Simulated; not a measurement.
Convergence test: the k-point mesh is varied and all else is held.
The run: Cs (Pm-3m, 1 atom in the cell), by DFT, PBE, PAW with the program's default frozen-core files, scalar-relativistic; cutoff 420 eV, Fermi–Dirac smearing of 0.05 eV.
ΔE is the free energy less its value at the densest setting, 15×15×15.
Dashed lines or grey bands mark the tolerance: 1 meV/atom and 0.1 GPa.
Values: 3×3×3, 6×6×6, 8×8×8 and 15×15×15.

How do the results converge (to 1 meV/atom and 0.1 GPa)?

The free energy at the last setting but one, 8×8×8, is still more than 1 meV/atom from the densest setting's value, so the scan doesn't show it converged. It is off by +30 meV/atom at 3×3×3, +1.6 meV/atom at 6×6×6 and −1.2 meV/atom at 8×8×8. The pressure is within 0.1 GPa of the densest setting's value at every setting shown, 3×3×3 included. The largest deviation is 0.04 GPa. The energy doesn't approach its limit from one side: k-point sampling isn't variational.

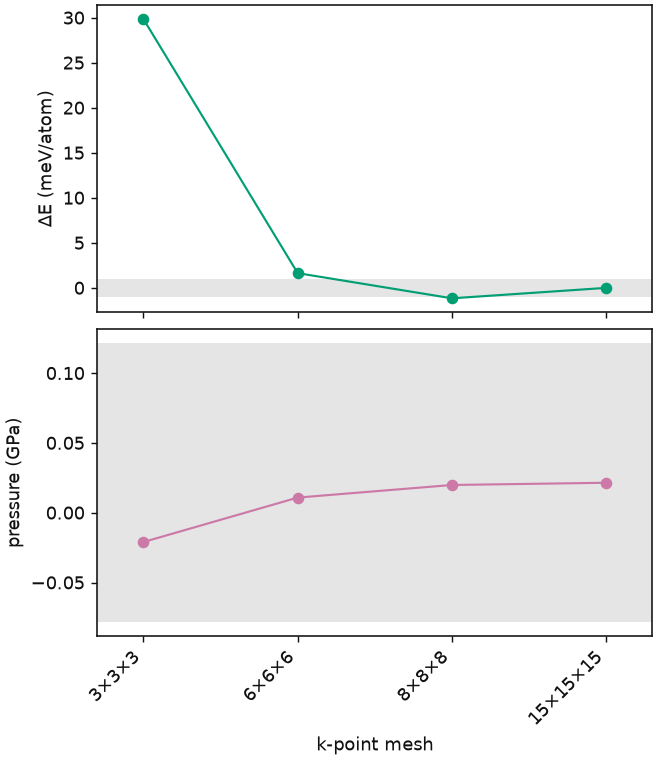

Run times: 4 timed runs behind this took 1.3 to 4.5 s of wall time each, on one thread (processor not recorded). Launch command: `dft run input.yaml --threads 1 --pin off --max-ram 2048MiB --backend cpu --events-out ev --progress --plain --runs-dir out`. The program was a development build.
